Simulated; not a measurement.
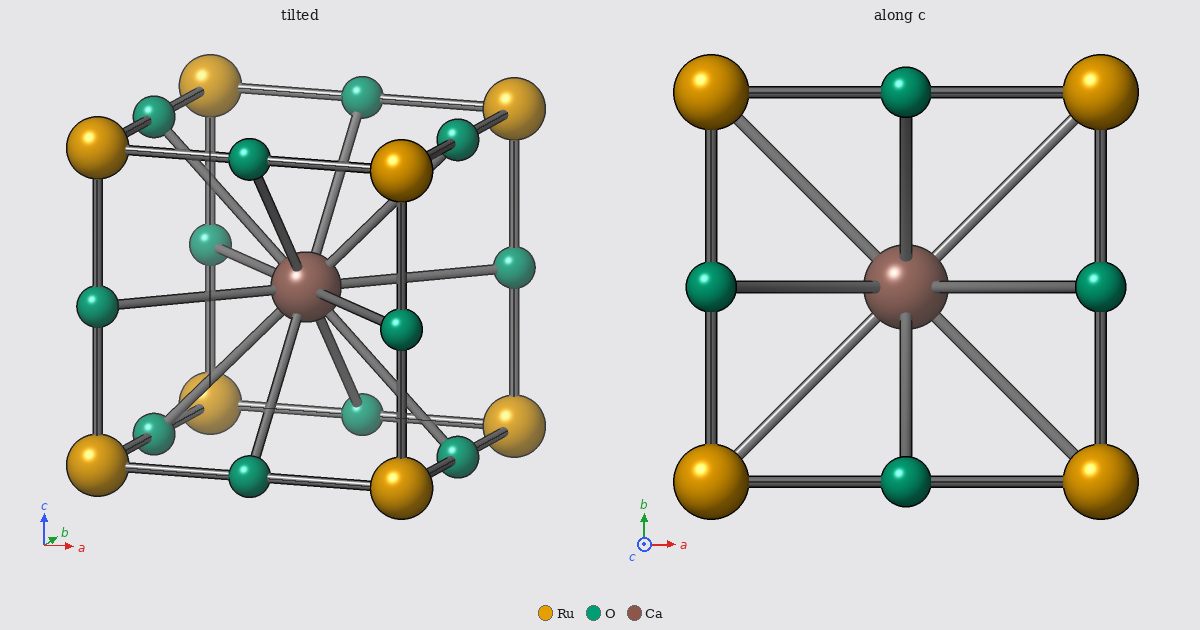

Shown here is a ball-and-stick view of the crystal, taken slightly off an axis and along the c axis. One conventional unit cell is outlined, and atoms on its boundary appear in each equivalent place. Cell: a = 4.00 Å, b = 4.00 Å, c = 4.00 Å, α = 90.00°, β = 90.00°, γ = 90.00°.

Note that this is a generated cell, made by putting these elements into a known structure type (the compound may or may not exist in this form), and that it hasn't been relaxed. An electronic-structure calculation with the program was run on it.

Q: Describe the arrangement of the atoms.

A: The stoichiometry is CaRuO$_{3}$. It belongs to space group Pm-3m (No. 221) and has a primitive cubic lattice. Among the common structure types it is cubic perovskite. Counting shared atoms by their share gives 1 Ca, 1 Ru, 3 O, or 5 atoms. Each Ru atom is coordinated by six O in an octahedral arrangement at about 2.0 Å. O is coordinated by four Ca and two Ru in a distorted octahedral arrangement (about 2.8 Å to Ca, 2.0 Å to Ru). Ca is coordinated by twelve O in a cuboctahedral arrangement at about 2.8 Å. The bonds build a three-dimensional framework.

Results below were computed with DFT, PAW plane waves, r2SCAN+U; the settings were a 500 eV plane-wave basis, k-points about 0.27 Å⁻¹ apart, Fermi-Dirac smearing of 0.1 eV, U_eff = 1.28 eV on Ru d, collinear spins.

Q: Which atoms carry magnetic moments in this run, and how do they order?

A: The state reached is ferromagnetic. Sizes: Ru 1.2 μB; net moment 4.2 μB in the run's cell of 10 atoms.

Q: How large a gap does the method give, if there is one?

A: No gap: in this calculation bands cross the Fermi level.

Q: What are the atomic charges by Bader's partition?

A: Ca +1.68 e; Ru +1.86 e; O -1.18 e.

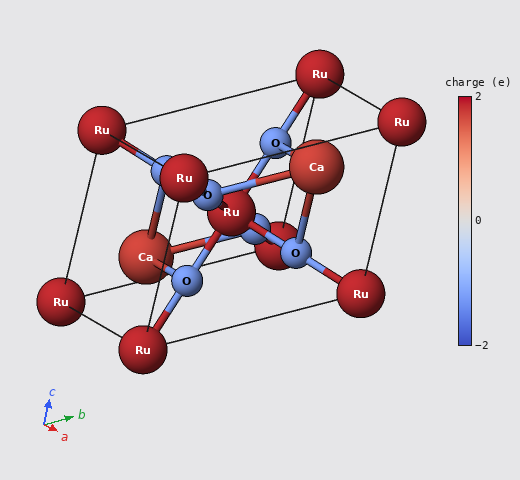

The atoms coloured by those charges. The run's cell of 10 atoms is drawn, so axes and origin can differ from the first picture.

Q: Does the calculation find this structure at rest?

A: No. All forces vanish to within 0.01 eV/Å. The pressure is -13.7 GPa, so the cell would contract.

Time and hardware: the run behind this (10 atoms in its input) took 99 s (wall time) on 2 threads (processor not recorded). The program was a development build.
